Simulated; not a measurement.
# SnGe: what the fields show

```
CELL_PARAMETERS angstrom
0.00000 -3.06559 3.06559
-3.06559 3.06559 0.00000
-6.25380 -6.25380 -6.25380
ATOMIC_POSITIONS crystal
Sn 0.00000 0.00000 0.99905
Sn 0.33333 0.66667 0.66572
Sn 0.66667 0.33333 0.33238
Ge 0.00000 0.00000 0.75095
Ge 0.33333 0.66667 0.41762
Ge 0.66667 0.33333 0.08428
```

Space group R3m; started from the zincblende prototype, which need not be the ambient phase; changed on purpose from its base cell (shear 111 strain +2.0%).

All numbers below come from DFT, HSE06, plane waves, PAW.

Core electrons are frozen (PAW), and the valence fields are smoothed inside the atomic spheres.

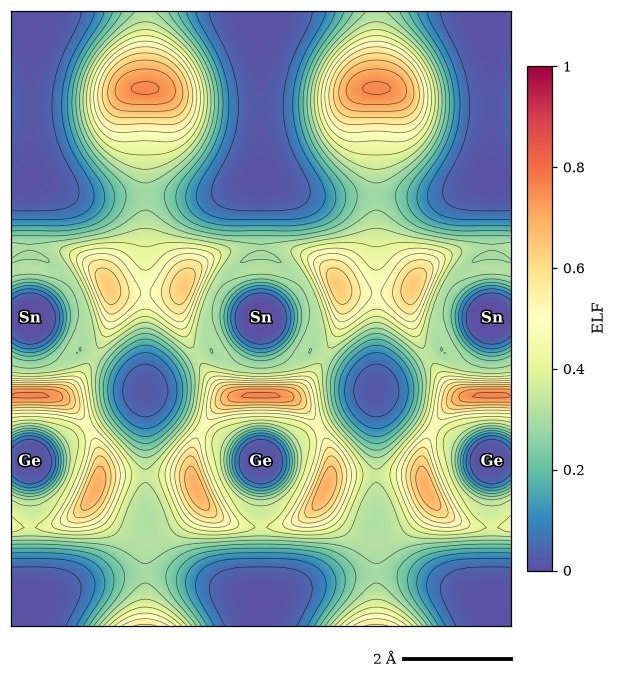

Figure 1. Electron localisation function on the (100) plane of the conventional cell.

> What do the fields say about this system?

Atoms in the plane: Sn and Ge.
Sn–Ge (2.69 Å): the ELF peaks at about 0.75 between the atoms: localised, covalent bonding.

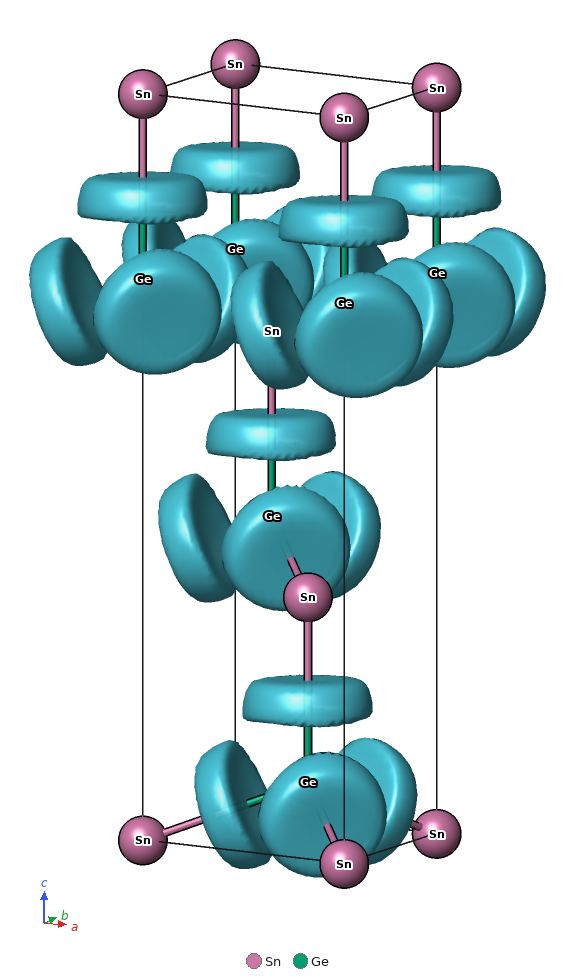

Figure 2. Isosurface of the ELF at 0.55 (cyan), seen slightly off an axis. Core shells and regions of very low density are left out. Sticks mark near contacts.

> Identify the bonds, lone pairs and shells in this picture.

The ELF exceeds this value in twelve regions between bonded Ge–Sn atoms (shared pairs), counted in one cell of 6 atoms. Any copies at cell faces, edges or corners count once. Along the contacts the grid gives the following. Sn–Ge (2.67 Å): the ELF peaks at about 0.75 between the atoms (a covalent bond).

The HSE06 single point behind this (2 atoms in its input) took 1.9 min of wall time on 2 threads (processor not recorded). The command was `dft run input.yaml --threads 2 --pin off --max-ram 2211MiB --backend cpu --events-out ev --progress --plain --runs-dir out`. The program was a development build.
